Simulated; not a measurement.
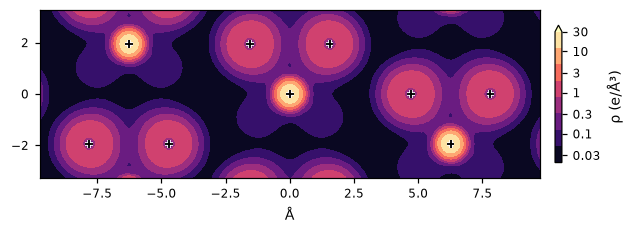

The valence charge density (pseudo) on a plane through atoms (crosses mark nuclei in the plane).

Computed with an electronic-structure code, DFT, r2SCAN, plane waves, PAW.

Candidates:
A. LiCl, a = 4.63 Å, b = 4.63 Å, c = 5.97 Å, α = 90.00°, β = 90.00°, γ = 120.00°. Space group R-3m; started from the CsCl prototype, which need not be the ambient phase; changed on purpose from its base cell (shear 111 strain +5.3%).
B. MgCl₂, a = 3.36 Å, b = 3.36 Å, c = 18.78 Å, α = 90.00°, β = 90.00°, γ = 120.00°. Space group R3m; started from the 3R (MoS2) bulk prototype, which need not be the ambient phase; changed on purpose from its base cell (epitaxial xy strain -4.2%); computed pressure about 5 GPa in this cell.
C. Li₂Se, a = 6.11 Å, b = 6.11 Å, c = 6.11 Å, α = 90.00°, β = 90.00°, γ = 90.00°. Space group Fm-3m; started from the antifluorite prototype, which need not be the ambient phase; changed on purpose from its base cell (hydrostatic strain +2.0%).

Which candidate gave the map?

Answer. Candidate B: MgCl₂ on the (110) plane of the conventional cell, which holds Mg and Cl. Mg–Cl (2.49 Å): the density is about 0.32 e/Å³ at the midpoint.

Run times: 3 timed runs behind this (r2SCAN single point; inputs of 2 to 3 atoms) took 1.6 to 5.9 s of wall time each, on 2 to 4 threads of Arm Neoverse V1. Launch command of the longest: `dft run input.yaml --threads 4 --pin off --max-ram 3686MiB --backend cpu --events-out ev --progress --plain --runs-dir out`. The hosts were shared, and the program was a development build.
